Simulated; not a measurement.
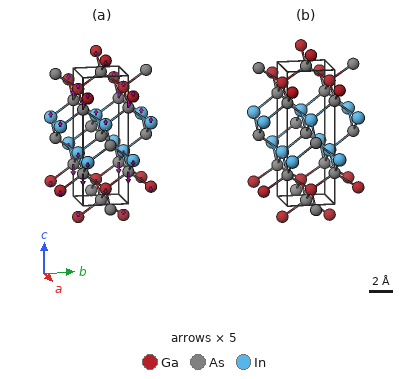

The structure of solid InGaAs2 (a generated structure, set up in P-4m2) before (left) and after (right) a relaxation, at one scale. The purple arrows give the displacements (the part carried along by the change of the cell is left out), 5 times their true length.

A ball-and-stick model of the cell of the calculation, seen slightly off an axis.

These are results of DFT, PBE, plane waves, PAW, not measurements. (plane-wave cutoff 420 eV; k-point mesh 6 × 6 × 2; occupations fermi dirac; smearing width 0.02 eV; no spin polarisation; cell and atoms relaxed; force threshold 0.005 eV/Å)

### What changed between the two?

After 4 accepted moves (5 points after the start) the energy has fallen by 137 meV per atom. The largest force component goes from 1.8 to 0.00071 eV/Å. The pressure goes from 10.48 to 0.01 GPa. At 1 point the geometry stayed and the basis and grid were re-selected for the new cell (energy shift of 0.8 meV per atom at most each time). The largest moves relative to the cell, 0.22 Å, are those of As atoms. By element the largest moves are As 0.22 Å, In 0.11 Å, Ga 0.10 Å. The volume changes by +13.9 %, with a = b 4.042 → 4.215 Å (+4.3 %), c 11.433 → 11.979 Å (+4.8 %). Near-neighbour distances that change, for instance: As–In 2.475 → 2.655 Å, As–Ga 2.475 → 2.526 Å. Among the angles between lasting bonds that change: As–In–As 109.5° → 105.1°, In–As–In 109.5° → 105.1°, As–Ga–As 109.5° → 113.6°. The space group stays P-4m2 (No. 115). The run took 47 s on 4 threads of Arm Neoverse V2 (shared host), peak memory 0.74 GiB.
